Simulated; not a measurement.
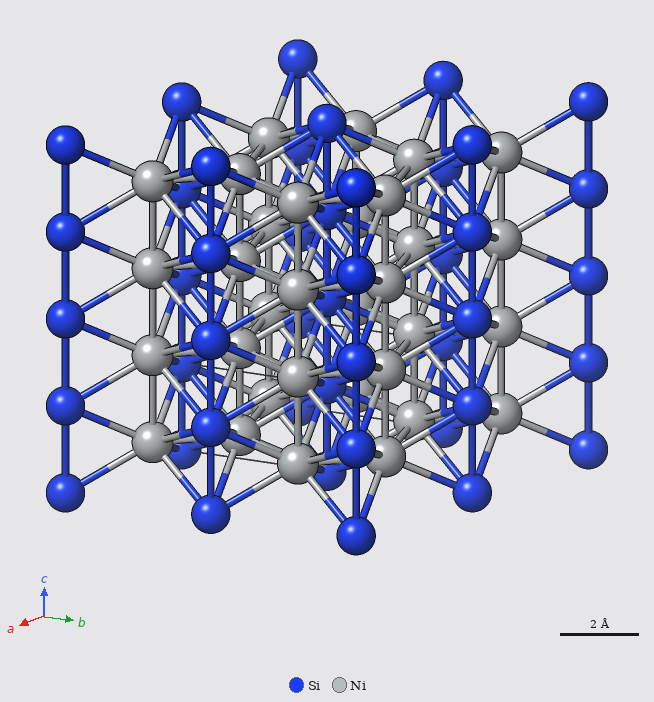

Figure 1. The starting structure (ball-and-stick view of the cell of the calculation, repeated 2 × 2 × 4, seen at an oblique angle). Near neighbours in the crystal (not all of them lie inside the picture): Si has 12 Ni at 2.60 Å and 2 Si at 2.48 Å; Ni has 5 Ni at 2.29 to 2.48 Å and 6 Si at 2.60 Å.

## Run report: Ni$_{2}$Si, geometry relaxation

- system: Ni$_{2}$Si (P6/mmm, 3 atoms in the cell)
- method: DFT PBE, scalar-relativistic, plane waves, PAW, no spin polarisation

The structure was made by swapping elements on the sites of another compound; it need not be a known phase. It belongs to a series of runs on one base structure; here: Li2Pt type (P6/mmm, No. 191).

The program's output
```
Engine: dft, aarch64-unknown-linux-gnu
Pseudopotentials: kind: paw
Pseudopotential: Si, paw, valence charge 4, recommended cutoff 420 eV (normal), Si.paw
Pseudopotential: Ni, paw, valence charge 18, recommended cutoff 420 eV (normal), Ni.paw
Functional definition: PBE
  parameter kappa = 0.804
  parameter beta = 0.06672455060314922
  exchange = pbe_x(kappa = kappa, mu = beta*pi^2/3)
  correlation = pbe_c(beta = beta)
Crystal: 3 atoms, lattice volume = 33.808 Å³
Basis set: ecut = 420 eV, 669 PW (Γ), exchange–correlation on 54×54×36 points (8 copies of the dense FFT grid, shifted against one another)
Bands: 24, of which v1, the nominal top of the filled ones, is band 20 counted from 1 (19 counted from 0)
Symmetry: 24 space group operations
Space group: P6/mmm (ITA 191), of the structure as read, at distance tolerance 3.2e-5 Å
k-points: 190 of 2592
Non-local potential: Si, projectors of the file, l = 0: 2, l = 1: 2, l = 2: 2
Non-local potential: Ni, projectors of the file, l = 0: 3, l = 1: 2, l = 2: 3, l = 3: 1
PAW form: soft (Blöchl's): semilocal exchange-correlation on the pseudo side does not see the compensation charge
PAW one-centre angular grid: Si, 110 points (default); XC on 64 Gauss nodes
PAW one-centre angular grid: Ni, 590 points (default); XC on 64 Gauss nodes
Initial density: superposition of atomic densities (neutral atoms: chi_scale 0, normalization atom), corrected by the library's trained network
Initial wavefunctions: pseudopotential atomic-orbital guess
Functional: x = pbe(κ = 0.804, μ = 0.2195149727645171), c = pbe(β = 0.06672455060314922)
SCF iter   1: F=—  HF=-12315.508375 eV  |F-HF|=—  |Δ(HF+E_count)|=         —  Δρ=8.47e-3  dr2=2.39e-2  ethr=1.77e-3  ⟨swp⟩=5.0  Hψ=17111  notcnv=0
preconditioner: auto → none  [metal: Δε(μ)=0.005 eV  Ē_g=6.743 eV  σ=0.100 eV  W_gap=0.03  n_scr=8 (ndim 8)  ℏωp=31.3 eV  f_vac=0.000  D(μ)=2.60/eV (n_scr^D=32)  sad-step TF]
SCF iter   2: F=—  HF=-12315.507774 eV  |F-HF|=—  |Δ(HF+E_count)|=   6.01e-4  Δρ=5.15e-3  dr2=1.04e-2  ethr=5.97e-5  ⟨swp⟩=1.2  Hψ=6157  notcnv=0
SCF iter   3: F=—  HF=-12315.506479 eV  |F-HF|=—  |Δ(HF+E_count)|=   1.29e-3  Δρ=2.62e-3  dr2=1.61e-3  ethr=2.60e-5  ⟨swp⟩=1.6  Hψ=4857  notcnv=0
SCF iter   4: F=—  HF=-12315.506265 eV  |F-HF|=—  |Δ(HF+E_count)|=   2.14e-4  Δρ=4.26e-4  dr2=4.35e-5  ethr=4.03e-6  ⟨swp⟩=2.3  Hψ=7008  notcnv=0
SCF iter   5: F=—  HF=-12315.506270 eV  |F-HF|=—  |Δ(HF+E_count)|=   4.20e-6  Δρ=1.53e-4  dr2=8.44e-6  ethr=1.09e-7  ⟨swp⟩=2.0  Hψ=7280  notcnv=0
SCF iter   6: F=—  HF=-12315.506268 eV  |F-HF|=—  |Δ(HF+E_count)|=   1.34e-6  Δρ=6.55e-5  dr2=1.28e-6  ethr=2.11e-8  ⟨swp⟩=1.1  Hψ=4585  notcnv=0
SCF iter   7: F=-12315.506268 eV  HF=-12315.506268 eV  |F-HF|=5.69e-8  |Δ(HF+E_count)|=   2.01e-7  Δρ=1.45e-5  dr2=5.98e-8  ethr=2.50e-10  ⟨swp⟩=4.2  Hψ=19002  notcnv=0
SCF 1 converged in 7 iterations: F = -12315.506268 eV  dr2 = 5.98e-8
  greatest PAW one-centre occupation: 1.001 electrons in one spin orbital (limit 2), on the Ni atom at site 2 (counted from 0), in its partial waves of l = 1
relax step   1: F+E_penalty+E_count = -12315.50626803 eV  Δ(F+E_penalty+E_count) = +0.000e0 eV  max|allowed force component| = 1.295e-16 eV/Å  Δτ_max = 0.0000 Å  P = +0.118 GPa  Ω = 33.808 Å³  (7 SCF iters, dr2 threshold 1.00e-7 eV, accepted)
Crystal: 3 atoms, lattice volume = 33.821 Å³
Initial density: handed on by an earlier stage of this run
Initial wavefunctions: those handed on with the density
iter 1 solved again at ethr=8.13e-10 eV; its pass at ethr=3.10e-3 eV (dr2=3.25e-7 eV) is discarded
SCF iter   1: F=—  HF=-12315.506281 eV  |F-HF|=—  |Δ(HF+E_count)|=         —  Δρ=5.38e-5  dr2=3.96e-7  ethr=8.13e-10  ⟨swp⟩=3.0  Hψ=24975  notcnv=0
preconditioner: auto → none  [metal: Δε(μ)=0.002 eV  Ē_g=6.715 eV  σ=0.100 eV  W_gap=0.01  n_scr=8 (ndim 8)  ℏωp=31.3 eV  f_vac=0.000  D(μ)=2.68/eV (n_scr^D=32)]
iter 2 did not close the SCF: its close was put off for the readings that it lacked (scf_convergence_deferred on its scf_iter line)
SCF iter   2: F=-12315.506284 eV  HF=-12315.506284 eV  |F-HF|=3.00e-8  |Δ(HF+E_count)|=   3.20e-6  Δρ=2.24e-5  dr2=6.45e-8  ethr=8.13e-10  ⟨swp⟩=2.1  Hψ=6226  notcnv=0
iter 3 did not close the SCF: its close was put off for the readings that it lacked (scf_convergence_deferred on its scf_iter line)
SCF iter   3: F=-12315.506284 eV  HF=-12315.506284 eV  |F-HF|=4.02e-9  |Δ(HF+E_count)|=   2.33e-8  Δρ=5.25e-6  dr2=3.79e-9  ethr=1.61e-10  ⟨swp⟩=2.0  Hψ=6691  notcnv=0
iter 4 did not close the SCF: its close was put off for the readings that it lacked (scf_convergence_deferred on its scf_iter line)
SCF iter   4: F=-12315.506284 eV  HF=-12315.506284 eV  |F-HF|=4.73e-11  |Δ(HF+E_count)|=   1.05e-9  Δρ=9.99e-7  dr2=1.31e-10  ethr=9.47e-12  ⟨swp⟩=2.1  Hψ=7121  notcnv=0
iter 5 did not close the SCF: its close was put off for the readings that it lacked (scf_convergence_deferred on its scf_iter line)
SCF iter   5: F=-12315.506284 eV  HF=-12315.506284 eV  |F-HF|=1.82e-12  |Δ(HF+E_count)|=  1.82e-12  Δρ=1.19e-7  dr2=2.62e-12  ethr=1.00e-12  ⟨swp⟩=1.1  Hψ=4596  notcnv=0
SCF iter   6: F=-12315.506284 eV  HF=-12315.506284 eV  |F-HF|=0.00e0  |Δ(HF+E_count)|=  1.82e-12  Δρ=3.42e-8  dr2=2.94e-13  ethr=1.00e-12  ⟨swp⟩=1.6  Hψ=10060  notcnv=0
SCF 2 converged in 6 iterations: F = -12315.506284 eV  dr2 = 2.94e-13
relax step   2: F+E_penalty+E_count = -12315.50628400 eV  Δ(F+E_penalty+E_count) = -1.597e-5 eV  max|allowed force component| = 6.168e-17 eV/Å  Δτ_max = 0.0000 Å  P = +0.055 GPa  Ω = 33.821 Å³  energy of the carried Pulay correction = -4.510e-6 eV  (6 SCF iters, dr2 threshold 2.29e-7 eV, accepted)
Crystal: 3 atoms, lattice volume = 33.832 Å³
iter 1 solved again at ethr=1.03e-9 eV; its pass at ethr=3.10e-3 eV (dr2=4.14e-7 eV) is discarded
SCF iter   1: F=—  HF=-12315.506283 eV  |F-HF|=—  |Δ(HF+E_count)|=         —  Δρ=5.60e-5  dr2=4.52e-7  ethr=1.03e-9  ⟨swp⟩=3.0  Hψ=24117  notcnv=0
preconditioner: auto → none  [metal: Δε(μ)=0.011 eV  Ē_g=6.713 eV  σ=0.100 eV  W_gap=0.06  n_scr=8 (ndim 8)  ℏωp=31.3 eV  f_vac=0.000  D(μ)=2.68/eV (n_scr^D=32)]
SCF iter   2: F=—  HF=-12315.506286 eV  |F-HF|=—  |Δ(HF+E_count)|=   3.11e-6  Δρ=2.09e-5  dr2=6.00e-8  ethr=1.03e-9  ⟨swp⟩=2.1  Hψ=5993  notcnv=0
iter 3 did not close the SCF: its close was put off for the readings that it lacked (scf_convergence_deferred on its scf_iter line)
SCF iter   3: F=-12315.506286 eV  HF=-12315.506286 eV  |F-HF|=4.67e-9  |Δ(HF+E_count)|=   1.95e-8  Δρ=5.88e-6  dr2=4.59e-9  ethr=1.50e-10  ⟨swp⟩=2.0  Hψ=6677  notcnv=0
iter 4 did not close the SCF: its close was put off for the readings that it lacked (scf_convergence_deferred on its scf_iter line)
SCF iter   4: F=-12315.506286 eV  HF=-12315.506286 eV  |F-HF|=4.55e-11  |Δ(HF+E_count)|=   1.18e-9  Δρ=1.02e-6  dr2=1.37e-10  ethr=1.15e-11  ⟨swp⟩=2.1  Hψ=7121  notcnv=0
iter 5 did not close the SCF: its close was put off for the readings that it lacked (scf_convergence_deferred on its scf_iter line)
SCF iter   5: F=-12315.506286 eV  HF=-12315.506286 eV  |F-HF|=0.00e0  |Δ(HF+E_count)|=  7.28e-12  Δρ=1.45e-7  dr2=2.91e-12  ethr=1.00e-12  ⟨swp⟩=1.2  Hψ=4792  notcnv=0
SCF iter   6: F=-12315.506286 eV  HF=-12315.506286 eV  |F-HF|=0.00e0  |Δ(HF+E_count)|=  1.82e-12  Δρ=3.38e-8  dr2=2.38e-13  ethr=1.00e-12  ⟨swp⟩=1.9  Hψ=10328  notcnv=0
SCF 3 converged in 6 iterations: F = -12315.506286 eV  dr2 = 2.38e-13
relax step   3: F+E_penalty+E_count = -12315.50628618 eV  Δ(F+E_penalty+E_count) = -2.181e-6 eV  max|allowed force component| = 7.401e-17 eV/Å  Δτ_max = 0.0000 Å  P = -0.001 GPa  Ω = 33.832 Å³  energy of the carried Pulay correction = -8.490e-6 eV  (6 SCF iters, dr2 threshold 5.31e-8 eV, accepted)
Initial wavefunctions: pseudopotential atomic-orbital guess (no wavefunctions were taken with the density)
iter 1 solved again at ethr=2.00e-7 eV; its pass at ethr=3.10e-3 eV (dr2=8.01e-5 eV) is discarded
SCF iter   1: F=—  HF=-12315.506289 eV  |F-HF|=—  |Δ(HF+E_count)|=         —  Δρ=2.51e-6  dr2=1.25e-9  ethr=2.00e-7  ⟨swp⟩=3.0  Hψ=30505  notcnv=0
eigensolver tolerance schedule: the retry pair's looser diagonalisation over-reported the residual by 63835.34 of it (diagonalisation noise at an unbounded share of the residual, at the tolerance the schedule requests for it); recorded, not acted on — ethr = c·dr2/N_el stays at c = 1.0e-1
SCF iter   2: F=—  HF=-12315.506293 eV  |F-HF|=—  |Δ(HF+E_count)|=   4.55e-6  Δρ=1.52e-6  dr2=4.25e-10  ethr=3.14e-12  ⟨swp⟩=3.2  Hψ=11666  notcnv=0
SCF iter   3: F=—  HF=-12315.506293 eV  |F-HF|=—  |Δ(HF+E_count)|=  5.28e-11  Δρ=7.09e-7  dr2=8.26e-11  ethr=1.06e-12  ⟨swp⟩=2.7  Hψ=7133  notcnv=0
iter 4 did not close the SCF: its close was put off for the readings that it lacked (scf_convergence_deferred on its scf_iter line)
SCF iter   4: F=-12315.506293 eV  HF=-12315.506293 eV  |F-HF|=1.82e-12  |Δ(HF+E_count)|=  1.82e-11  Δρ=1.88e-7  dr2=5.08e-12  ethr=1.00e-12  ⟨swp⟩=1.0  Hψ=4560  notcnv=0
iter 5 did not close the SCF: its close was put off for the readings that it lacked (scf_convergence_deferred on its scf_iter line)
SCF iter   5: F=-12315.506293 eV  HF=-12315.506293 eV  |F-HF|=3.64e-12  |Δ(HF+E_count)|=  3.64e-12  Δρ=2.42e-8  dr2=1.04e-13  ethr=1.00e-12  ⟨swp⟩=1.0  Hψ=4560  notcnv=0
iter 6 did not close the SCF: its close was put off for the readings that it lacked (scf_convergence_deferred on its scf_iter line)
SCF iter   6: F=-12315.506293 eV  HF=-12315.506293 eV  |F-HF|=3.64e-12  |Δ(HF+E_count)|=  7.28e-12  Δρ=4.66e-9  dr2=3.73e-15  ethr=1.00e-12  ⟨swp⟩=1.0  Hψ=4560  notcnv=0
iter 7 did not close the SCF: its close was put off for the readings that it lacked (scf_convergence_deferred on its scf_iter line)
SCF iter   7: F=-12315.506293 eV  HF=-12315.506293 eV  |F-HF|=1.82e-12  |Δ(HF+E_count)|=  5.46e-12  Δρ=1.07e-9  dr2=2.07e-16  ethr=1.00e-12  ⟨swp⟩=1.0  Hψ=4560  notcnv=0
SCF iter   8: F=-12315.506293 eV  HF=-12315.506293 eV  |F-HF|=3.64e-12  |Δ(HF+E_count)|=  1.82e-12  Δρ=1.56e-10  dr2=2.48e-18  ethr=1.00e-12  ⟨swp⟩=2.7  Hψ=13715  notcnv=0
SCF 4 converged in 8 iterations: F = -12315.506293 eV  dr2 = 2.48e-18
relax step   4: F+E_penalty+E_count = -12315.50629332 eV  Δ(F+E_penalty+E_count) = -7.142e-6 eV  max|allowed force component| = 8.635e-17 eV/Å  Δτ_max = 0.0000 Å  P = -0.001 GPa  Ω = 33.832 Å³  stress off target by 1.14e-3 GPa  SCF on the basis re-selected at this cell (its energy is not comparable with the rows above)  (8 SCF iters)
```

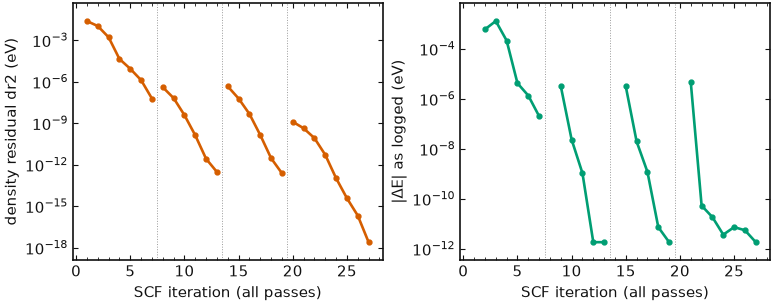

Figure 2. Convergence of the self-consistent field: density residual dr2 and size of the energy change against the SCF iteration. The dotted lines part the SCF passes of the relaxation: geometry steps, rejected trials and re-solves on a re-selected basis. The passes take 7, 6, 6 and 8 iterations.

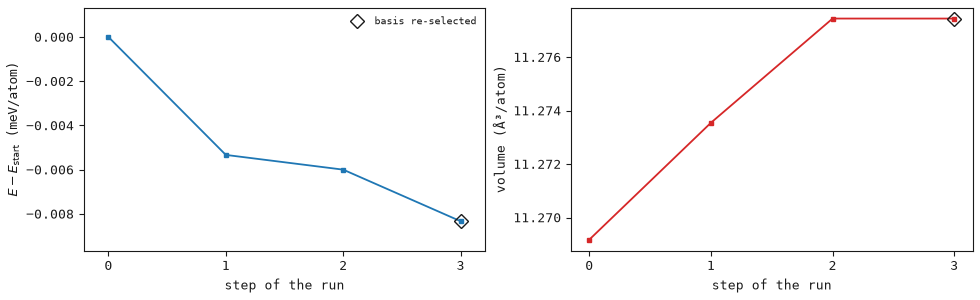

Figure 3. Progress of the relaxation, step by step (the first geometry is step 0 here and step 1 in the log). After 2 geometry steps the energy has fallen by next to nothing (0.0 meV per atom). All forces vanish by symmetry, so only the cell relaxes. The pressure goes from 0.12 to 0.00 GPa. The atoms keep their places relative to the cell (all moves are under 0.005 Å). A last SCF at the same geometry on a re-selected plane-wave basis shifts the energy by next to nothing (0.0 meV per atom).

```
basis re-selected at this cell: Δ(F+E_penalty+E_count) = -7.142e-6 eV, ΔP = -0.000 GPa vs the last step (what re-selecting the basis moved, of the pressure what is left beyond the Pulay correction that the steps carried, after the strain that the cell walked since its last selection, with what the two solves' SCF thresholds leave and, on support functions, any second-order correction that the steps lacked; it is no measure of the basis error at this ecutwfc). This SCF's stress stands 1.14e-3 GPa from its target on what of the cell is left free (relax.cell.stress_tol is 5.00e-2 GPa) and its largest allowed force component is 8.64e-17 eV/Å (relax.f_tol is 1.00e-2 eV/Å): within both
SCF converged after 8 iterations
Free energy (F): -12315.506293 eV
Harris-Foulkes:  -12315.506293 eV  (|F-HF|=3.64e-12)
Internal energy: -12315.492869 eV  (E = F + TS)
E sigma→0 (E₀):  -12315.499581 eV
Entropy (-TS):   -0.013424 eV (-4.475 meV/atom)
Fermi energy:    16.711349 eV
--- Per-component energies (eV) ---
  E_band       = -582.580854
  E_kinetic    = 612.911052
  E_local      = -8331.825848  (includes V_loc(G=0)·N_el)
  E_nonlocal   = 1302.383284
  E_hartree    = 3583.749904
  E_xc         = -226.417141
  E_vxc        = -267.833051  (∫ρ·V_xc dr)
  E_paw        = -3779.008274  (= ΣΔE_a)
  E_vpaw       = -1065.717215  (= ΣTr[D̂ρ^β])
  E_aug_tail   = 0.001116  (compensation charges beyond the density's cutoff)
  E_ewald      = -5477.286962
  E_smearing   = -0.013424  (= −TS)
  E_closure    = 0.000000  (closes the sum)
  Σ components = -12315.506293   (vs F -12315.506293, Δ=0.00e0)
--- Forces (eV/Å), atoms counted from 1 ---
  atom   1  Si     0.00000000     0.00000000     0.00000000
  atom   2  Ni     0.00000000     0.00000000     0.00000000
  atom   3  Ni     0.00000000     0.00000000     0.00000000
  max |Σ_I F_I| component: 1.30e-16 eV/Å
--- Stress (GPa, compression-positive) ---
       -0.001145       0.000000       0.000000
        0.000000      -0.001145       0.000000
        0.000000       0.000000      -0.000816
  P = ⅓ Tr σ = -0.0010 GPa (-0.010 kbar)
--- Band table (eV; the first three rows and the last of 190) ---
  k-point 0: bands = ["-86.4823", "-86.4323", "-47.0013", "-47.0013", "-46.8115", "-46.8115", "-46.7771", "-46.7387", "3.8862", "11.9829", "11.9829", "12.9658", "14.0599", "14.0916", "14.0916", "15.2359", "15.2359", "16.0335", "16.0335", "17.5493", "19.0621", "19.0621", "19.1483", "19.1483"]
  k-point 1: bands = ["-86.4819", "-86.4320", "-47.0009", "-47.0009", "-46.8112", "-46.8112", "-46.7809", "-46.7422", "3.9608", "12.0218", "12.0218", "13.0008", "14.0789", "14.0789", "14.1301", "15.1713", "15.1713", "15.9974", "15.9974", "17.5934", "19.0950", "19.0950", "19.2940", "19.2940"]
  k-point 2: bands = ["-86.4809", "-86.4310", "-46.9998", "-46.9998", "-46.8103", "-46.8103", "-46.7918", "-46.7523", "4.1837", "12.1367", "12.1367", "13.0931", "14.0333", "14.0333", "14.3356", "15.0167", "15.0167", "15.8941", "15.8941", "17.7236", "19.1913", "19.1913", "19.6989", "19.6989"]
  k-point 189: bands = ["-86.4456", "-86.4456", "-47.0099", "-46.8952", "-46.8952", "-46.8784", "-46.8784", "-46.7799", "10.1666", "10.6741", "12.4029", "12.4029", "13.8596", "13.8596", "14.6463", "15.4902", "15.5677", "15.5677", "16.5092", "16.5806", "17.7351", "17.7351", "18.8576", "18.8576"]
--- Relaxed structure (3 steps of the walk, 3 accepted, 1 SCFs on fresh bases) ---
  F+E_penalty+E_count = -12315.50629332 eV   max|allowed force component| = 8.635e-17 eV/Å   (the final SCF, on the basis selected at the relaxed cell)
  cell:  # Å, volume = 33.8323 Å³
    - [3.9669138668687847, 2.8865964053934082e-11, 0.0]
    - [-1.983456933459391, 3.4354481833186954, 0.0]
    - [0.0, 0.0, 2.4825369261346024]
  atoms:
    - { symbol: Si, position: [-1.23938458775918e-35, 6.228617145580832e-36, 0.0] }
    - { symbol: Ni, position: [0.33333333333333326, 0.6666666666666667, 0.49999999999999983] }
    - { symbol: Ni, position: [0.6666666666666666, 0.3333333333333333, 0.49999999999999983] }
```

Trajectory as extended XYZ (Å, eV, eV/Å), 4 frames, from step=1 to step=4
```
3
Lattice="3.9671 0.0000 0.0000 -1.9836 3.4356 0.0000 0.0000 0.0000 2.4805" Properties=species:S:1:pos:R:3:forces:R:3 step=1 energy=-12315.50627 pressure_GPa=0.12
Si    0.0000    0.0000    0.0000    0.0000   0.0000   0.0000
Ni    0.0000    2.2904    1.2402    0.0000   0.0000   0.0000
Ni    1.9836    1.1452    1.2402    0.0000   0.0000   0.0000
3
Lattice="3.9670 0.0000 0.0000 -1.9835 3.4356 0.0000 0.0000 0.0000 2.4815" Properties=species:S:1:pos:R:3:forces:R:3 step=2 energy=-12315.50628 pressure_GPa=0.06
Si    0.0000    0.0000    0.0000    0.0000   0.0000   0.0000
Ni    0.0000    2.2904    1.2408    0.0000   0.0000   0.0000
Ni    1.9835    1.1452    1.2408    0.0000   0.0000   0.0000
3
Lattice="3.9669 0.0000 0.0000 -1.9835 3.4354 0.0000 0.0000 0.0000 2.4825" Properties=species:S:1:pos:R:3:forces:R:3 step=3 energy=-12315.50629 pressure_GPa=-0.00
Si    0.0000    0.0000    0.0000    0.0000   0.0000   0.0000
Ni    0.0000    2.2903    1.2413    0.0000   0.0000   0.0000
Ni    1.9835    1.1451    1.2413    0.0000   0.0000   0.0000
3
Lattice="3.9669 0.0000 0.0000 -1.9835 3.4354 0.0000 0.0000 0.0000 2.4825" Properties=species:S:1:pos:R:3:forces:R:3 step=4 energy=-12315.50629 pressure_GPa=-0.00
Si    0.0000    0.0000    0.0000    0.0000   0.0000   0.0000
Ni    0.0000    2.2903    1.2413    0.0000   0.0000   0.0000
Ni    1.9835    1.1451    1.2413    0.0000   0.0000   0.0000
```

This output came from the following input.

Input
```yaml
crystal:
  lattice:
    - [3.9671233807, 0.0, 0.0]
    - [-1.9835616904, 3.4356296277, 0.0]
    - [0.0, 0.0, 2.4804538415]
  atoms:
    - { symbol: Si, position: [0.0, 0.0, 0.0] }
    - { symbol: Ni, position: [0.3333333333, 0.6666666667, 0.5] }
    - { symbol: Ni, position: [0.6666666667, 0.3333333333, 0.5] }
basis:
  ecutwfc: 420
kpoints:
  mp_grid: { grid: [12, 12, 18] }
hamiltonian:
  xc: pbe
scf:
  occupations: { method: gaussian, width: 0.1 }
output:
  forces: true
  stress: true
  eigenvalues: true
relax:
  adjacent_minimum: "off"
  f_tol: 0.01
  max_steps: 80
  cell: { stress_tol: 0.05 }
```

Launch command:
```bash
dft run input.yaml --threads 1 --pin off --max-ram 2560MiB --backend cpu --events-out ev --progress --plain --runs-dir out
```

Key numbers

```tsv
quantity	value
outcome	converged
space group (tolerance 0.01 Å)	P6/mmm (191)
electrons treated	40
free energy	−12315.5063 eV
Fermi energy	16.711 eV
gap on the k-point mesh	none (metallic)
pressure	0.00 GPa
final volume	33.83 Å³
largest force (length of the vector) at the end	under 0.001 eV/Å
final cell	a = 3.967 Å, b = 3.967 Å, c = 2.483 Å, α = 90.00°, β = 90.00°, γ = 120.00°
hardware	1 thread of Arm Neoverse V2, 128 GiB of memory available, shared host
wall time	37 s
peak memory	0.41 GiB
```

Notes

The run has no spin polarisation, so a magnetic state may lie lower.
